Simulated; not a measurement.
AcBr₃, as given below.

```cif
data_structure
_symmetry_space_group_name_H-M 'Pm-3m'
_symmetry_Int_Tables_number 221
_cell_length_a 6.0713
_cell_length_b 6.0713
_cell_length_c 6.0713
_cell_angle_alpha 90.000
_cell_angle_beta 90.000
_cell_angle_gamma 90.000
_cell_volume 223.79
loop_
_atom_site_label
_atom_site_type_symbol
_atom_site_symmetry_multiplicity
_atom_site_Wyckoff_symbol
_atom_site_fract_x
_atom_site_fract_y
_atom_site_fract_z
_atom_site_occupancy
Ac1 Ac 1 a 0.00000 0.00000 0.00000 1
Br1 Br 3 d 0.50000 0.00000 0.00000 1
```

Basis of the simulation: the input geometry of an electronic-structure calculation (not necessarily at equilibrium); the starting structure was generated, so it need not be a known form of this composition.

Where will the first 2 clear peaks of its X-ray PDF lie (peak width σ = 0.12 Å), and from which pairs do they come?

Answer. 1. 3.04 Å: Ac–Br at 3.04 Å
2. 4.29 Å: Br–Br at 4.29 Å

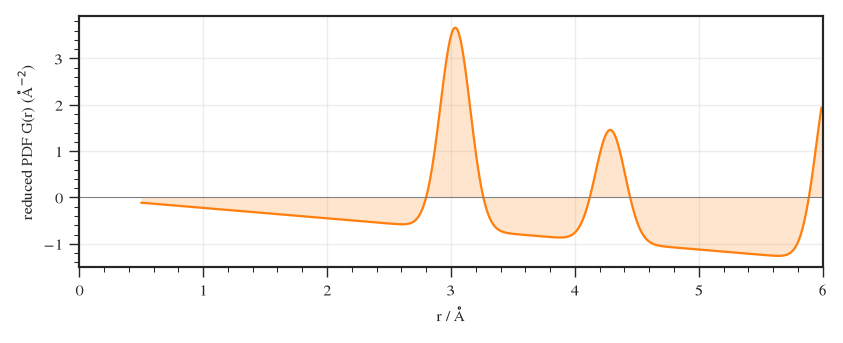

Computed X-ray G(r), with each pair weighted by the product of the atomic numbers (X-ray weights at Q = 0) and a uniform peak width σ = 0.12 Å.
